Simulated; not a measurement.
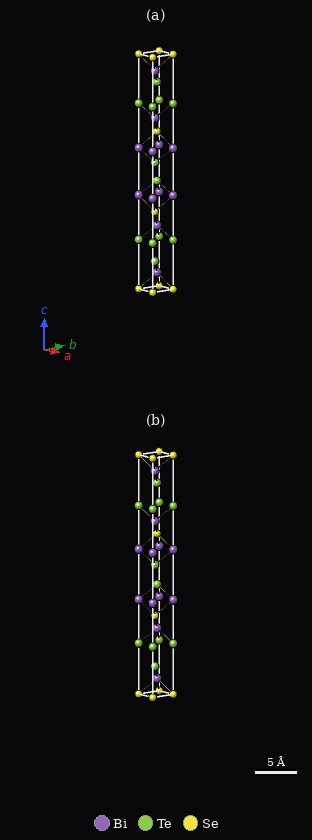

The structure of crystalline Bi2Te2Se (built on the tetradymite type) before (top) and after (bottom) a relaxation, at one scale.

A ball-and-stick model of the conventional cell (3 times the calculation's cell), seen slightly off an axis. Lengths and directions refer to the drawn axes.

Theory: DFT, PBE-D3(BJ), plane waves, PAW. (plane-wave cutoff 420 eV; k-point mesh 6 × 6 × 6; occupations fermi dirac; smearing width 0.02 eV; no spin polarisation; cell and atoms relaxed; force threshold 0.005 eV/Å)

Summarise the run.

The largest moves relative to the cell, 0.15 Å, are those of Bi atoms. By element the largest moves are Bi 0.15 Å, Te 0.06 Å. Se stays in place. The drawn cell changes as follows: a = b 4.273 → 4.298 Å (+0.6 %), c 29.235 → 29.744 Å (+1.7 %); the volume changes by +2.9 %. Among the contacts that change: Bi–Te 2.972 → 3.050 Å, Bi–Se 3.144 → 3.084 Å. Among the angles between lasting bonds that change: Te–Bi–Se 175.6° → 179.1°, Bi–Se–Bi 94.4° → 91.7°, Bi–Se–Bi 85.6° → 88.3°. The space group stays R-3m (No. 166). After 6 accepted moves (7 points after the start) the energy has fallen by 33.4 meV per atom. Largest force component: 1.2 eV/Å at the start, 0.00035 eV/Å at the end. Pressure: 2.07 GPa at the start and 0.00 GPa at the end. The SCF was repeated once at an unchanged geometry on a basis and grid sized afresh for the cell, which shifted the energy by 0.1 meV per atom at most.

Time and hardware: the PBE-D3(BJ) relaxation behind this (5 atoms in its input) took 31 s (wall time) on 4 threads of Arm Neoverse V2, with a peak memory of 0.65 GiB. The command was `dft run input.yaml --threads 4 --pin off --max-ram 7372MiB --backend cpu --events-out ev --progress --plain --runs-dir out`. The host was shared, so the time is rough. The program was a development build.
